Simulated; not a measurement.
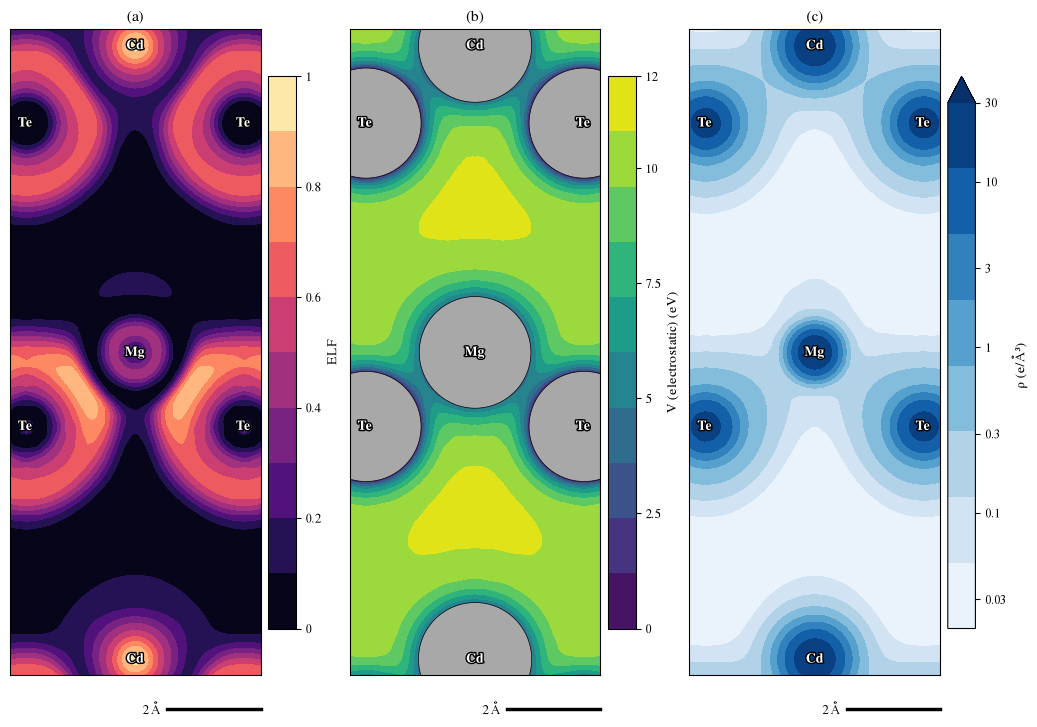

Figure 1: MgCd$_{3}$Te$_{4}$. (a) electron localisation function; (b) electrostatic potential (local pseudopotential plus Hartree) felt by an electron; (c) valence pseudo-density on the (100) plane of the conventional cell. Grey discs cover the atomic cores in the potential map.

Space group P-4m2; a structure generated by program, which may or may not match a known phase.

The calculation used DFT PBE, scalar-relativistic, plane waves, PAW.

Core electrons are frozen (PAW), and the valence fields are smoothed inside the atomic spheres.

```
CELL_PARAMETERS angstrom
4.66957 0.00000 0.00000
0.00000 4.66957 0.00000
0.00000 0.00000 13.13422
ATOMIC_POSITIONS crystal
Mg 0.50000 0.50000 0.00000
Cd 0.00000 0.00000 0.75248
Cd 0.00000 0.00000 0.24752
Cd 0.50000 0.50000 0.50000
Te 0.50000 0.00000 0.87928
Te 0.00000 0.50000 0.12072
Te 0.50000 0.00000 0.37378
Te 0.00000 0.50000 0.62622
```

**Describe what can be read from this map.**

Atoms in the plane: Mg, Cd and Te.
Mg–Te (2.82 Å): ρ is about 0.3 e/Å³ halfway; the ELF peaks at about 0.85 in the valence shell of Te, 1.4 Å from its nucleus, and is about 0.85 at the midpoint.
Cd–Te (2.86 Å): ρ is about 0.32 e/Å³ halfway; the ELF is about 0.50 at the midpoint and 0.15 at its lowest between the atoms.
Between the atoms the lowest density in this plane is 0.005 e/Å³.
The features right at Cd lie inside the PAW spheres, where the map follows smoothed inner orbitals and isn't to be read closely.
Outside the cores the potential energy rises away from the atoms and is highest about 2.8 Å from the nearest atoms; its zero is arbitrary.

Run time: the PBE cell relaxation behind this (8 atoms in its input) took 2.6 min of wall time on one thread of Intel Xeon Platinum 8375C (Ice Lake), with a peak memory of 0.74 GiB. Command: `dft run input.yaml --threads 1 --pin off --max-ram 2560MiB --backend cpu --events-out ev --progress --plain --runs-dir out`. The host was shared, so the time is rough. The program was a development build.
